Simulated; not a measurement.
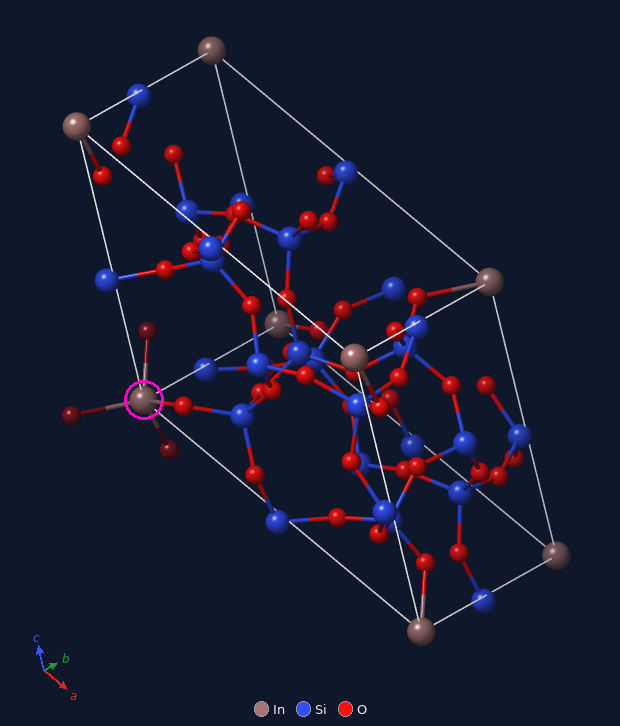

Shown here is a ball-and-stick view of the crystal, taken slightly off an axis. The simulation cell is drawn as a box. The neighbours of the ringed atom that lie outside the box are added in fainter colours.

Cell dimensions are a = 9.906 Å, b = 9.906 Å, c = 9.906 Å, α = 119.61°, β = 119.61°, γ = 90.68°.

The composition is InSi15O32.

> Give the coordination environment of Si.

Four O in a tetrahedral arrangement at about 1.6 Å.

> Identify the circled atom and its coordination.

It is the only indium atom in the cell, bonded to four O in a tetrahedral arrangement at about 2.0 Å.

> What kind of network do the bonds form?

The bonds build a three-dimensional framework.

Origin of the cell: a measured structure from the Crystallography Open Database, repeated into a supercell with a point defect put in. Earlier steps of the study may have refined or changed the cell and positions. The program was used for an electronic-structure calculation on it.

A run of the calculation behind this (48 atoms in its input) took 6.5 min of wall time on 4 threads of Intel Xeon Platinum 8488C (Sapphire Rapids), with a peak memory of 6.4 GiB. The host was shared with other jobs. The program was a development build.
